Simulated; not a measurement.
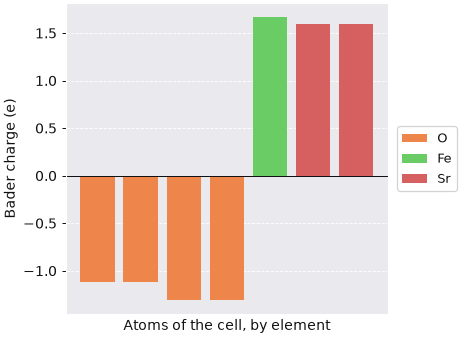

Bader charges of the atoms (positive: electrons lost).

System: Sr$_{2}$FeO$_{4}$, space group I4/mmm (No. 139), 7 atoms in the cell, a structure borrowed from another compound.

Method: DFT with r2SCAN, PAW plane waves, no spin polarisation, 5×5×3 k mesh, Fermi-Dirac smearing of 0.1 eV.

Q: What are the charges by element?

A: The Bader charges are Fe +1.66 e, Sr +1.60 e and O from −1.31 to −1.12 e. Summed over the cell, Sr gives up most (3.2 e) and O takes most (4.9 e).

This magnetic state lies 222 meV an atom above the lowest one found. The structure was built from a prototype or by substitution, so it need not be a known phase. The atoms aren't at rest in this cell (largest force 1.2 eV/Å), so the relaxed material can differ. The cell is at −8 GPa in this functional.

Run time: the run behind this (7 atoms in its input) took 44 s (wall time) on one thread (processor not recorded). The program was a development build.
